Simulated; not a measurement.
# Calculations on MnSb

### Relaxation

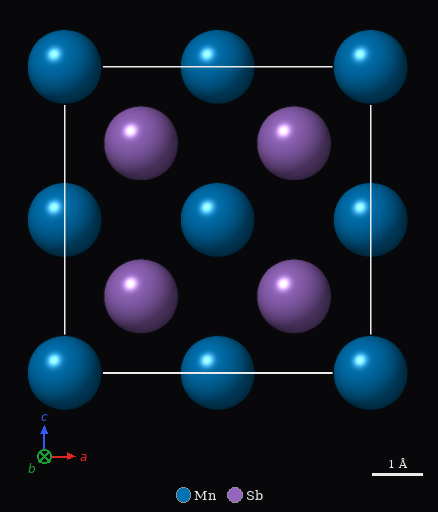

Starting structure of a crystal of MnSb (a generated structure, set up in F-43m). Style: spheres-only. Shown: the conventional cell (4 times the calculation's cell), along the b axis. Lengths and directions refer to the drawn axes.

Case: cell and atoms relaxed from a first guess.

Method: DFT, PBE, PAW with the program's default frozen-core files, scalar-relativistic.

Input
```yaml
crystal:
  lattice:
    - [0.0, 3.0625278415, 3.0625278415]
    - [3.0625278415, 0.0, 3.0625278415]
    - [3.0625278415, 3.0625278415, 0.0]
  atoms:
    - { symbol: Mn, position: [0.0, 0.0, 0.0], spin: 4.0 }
    - { symbol: Sb, position: [0.25, 0.25, 0.25] }
magnetization:
  spin_polarized: true
kpoints:
  mp_grid: { grid: [10, 10, 10] }
scf:
  occupations: { method: fermi_dirac, width: 0.03 }
hamiltonian:
  xc: pbe
  pseudopotentials: { kind: paw }
output:
  forces: true
  stress: true
relax:
  f_tol: 0.005
  max_steps: 80
  cell: {}
```

Launched with:
```bash
dft run input.yaml --threads 1 --pin off --max-ram 3072MiB --backend cpu --events-out ev --progress --plain --runs-dir out
```

**Predict the outcome.**

After 2 accepted moves (3 points after the start) the energy has fallen by 3.0 meV per atom. All forces vanish by symmetry, so only the cell relaxes. Pressure: 1.28 GPa at the start and −0.02 GPa at the end. At 1 point the geometry stayed and the basis and grid were re-selected for the new cell (energy shift of 0.2 meV per atom at most each time). No atom moves by more than 0.005 Å relative to the cell. The drawn cell changes as follows: a = b = c 6.125 → 6.180 Å (+0.9 %); the volume changes by +2.7 %. Some distances before and after: Mn1–Sb2 2.652 → 2.676 Å. The space group stays F-43m (No. 216).

Final geometry:

```xyz
2
Lattice="0.0000 3.0901 3.0901 3.0901 0.0000 3.0901 3.0901 3.0901 0.0000" Properties=species:S:1:pos:R:3 pbc="T T T"
Mn    3.0901    0.0000    3.0901
Sb    1.5450    1.5450    1.5450
```

After the run, drawn alike:

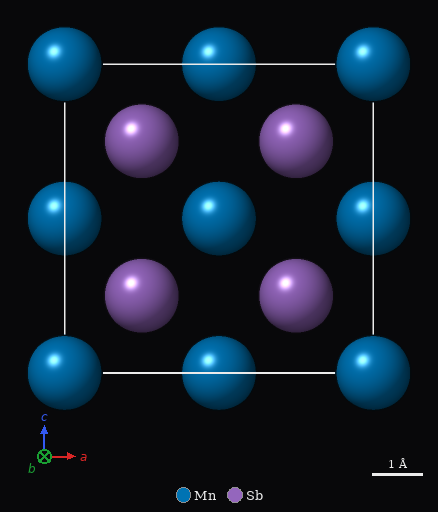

### A change

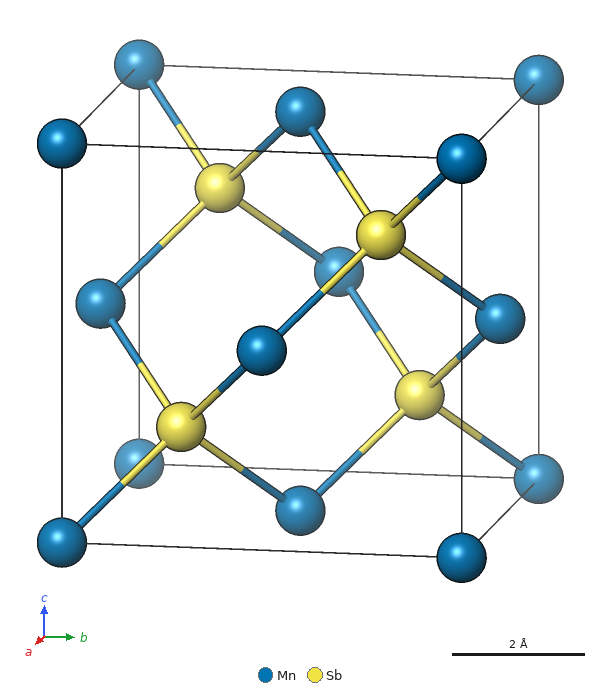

Reference structure: solid MnSb (a generated structure, set up in F-43m). A ball-and-stick model of the conventional cell (4 times the calculation's cell), seen slightly off an axis. Lengths and directions refer to the drawn axes.

Computed with an electronic-structure code, DFT, PBE, PAW with the program's default frozen-core files, scalar-relativistic. Set-up: plane-wave cutoff 420 eV; k-point mesh 10 × 10 × 10; occupations fermi dirac; smearing width 0.03 eV; collinear spin.

Now this is done to it. The cell is strained by −2.0 % along b and +1.0 % across it (volume 0.0 %), the atoms keeping their fractional coordinates. No relaxation follows.

Predict the response.

Answer. The energy changes by less than 1 meV per atom. The pressure goes from 0.0 to 0.0 GPa. All forces vanish by symmetry. The absolute magnetisation stays at 4.48 μB per cell. The space group (tolerance 0.01 Å) goes from F-43m (No. 216) to I-4m2 (No. 119).

Drawn alike, the variant:

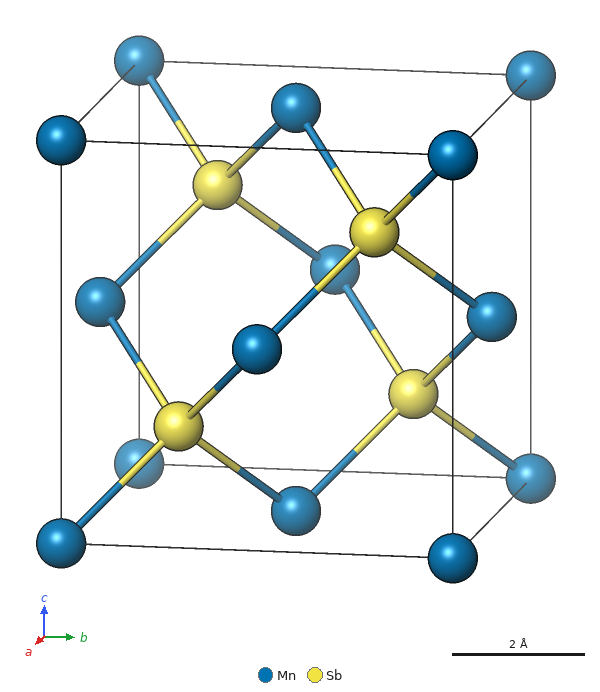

### Distortion

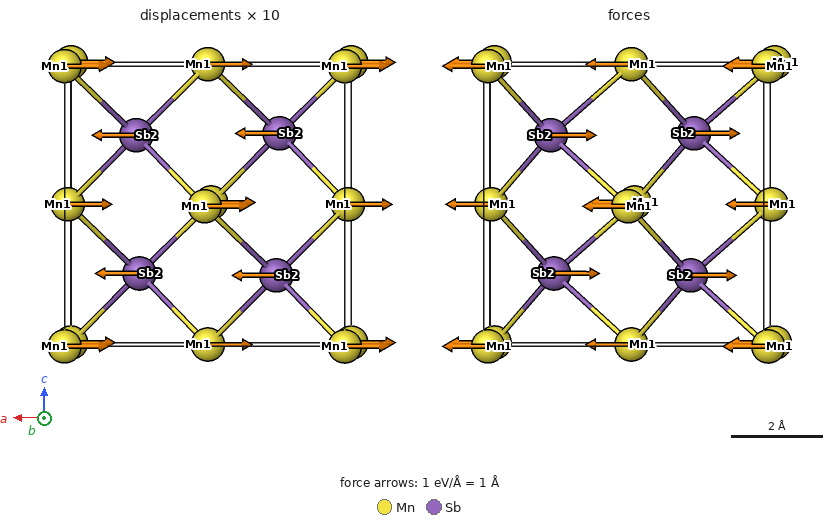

Left: crystalline MnSb (a generated structure, set up in F-43m), with orange arrows for the displacements applied to it. Right: the displaced structure with the computed forces. Style: ball-and-stick. Shown: the conventional cell (4 times the calculation's cell), from a free direction. Lengths and directions refer to the drawn axes.

These are results of DFT, PBE, PAW with the program's default frozen-core files, scalar-relativistic, not measurements. (plane-wave cutoff 420 eV; k-point mesh 10 × 10 × 10; occupations fermi dirac; smearing width 0.03 eV; collinear spin)

### Describe the distortion and the response.

Atoms are displaced by 0.10 Å: Mn1 0.10 Å along −a, Sb2 0.10 Å along +a. No relaxation follows. Near-neighbour distances before and after: Mn–Sb 2.676 → 2.566 to 2.796 Å. The space group (tolerance 0.01 Å) goes from F-43m (No. 216) to Imm2 (No. 44). It costs 51.8 meV per atom. The pressure goes from 0.0 to 0.7 GPa. The principal stresses (compression positive) are 5.5 GPa along [0 1 1], −0.2 GPa along a, −3.3 GPa along [0 1 −1]. The largest forces, 1 eV/Å, act on Mn1 and Sb2; on Sb2 it points along −a. The forces point straight back along the displacements (cosine −1.00). The absolute magnetisation per cell goes from 4.48 to 4.47 μB (net moment 4.00 and 4.00 μB).

Timing: 3 timed runs behind this (inputs of 2 atoms) needed 38 to 71 s of wall time each, on one thread of Arm Neoverse V1. The hosts were shared with other jobs. The program was a development build.
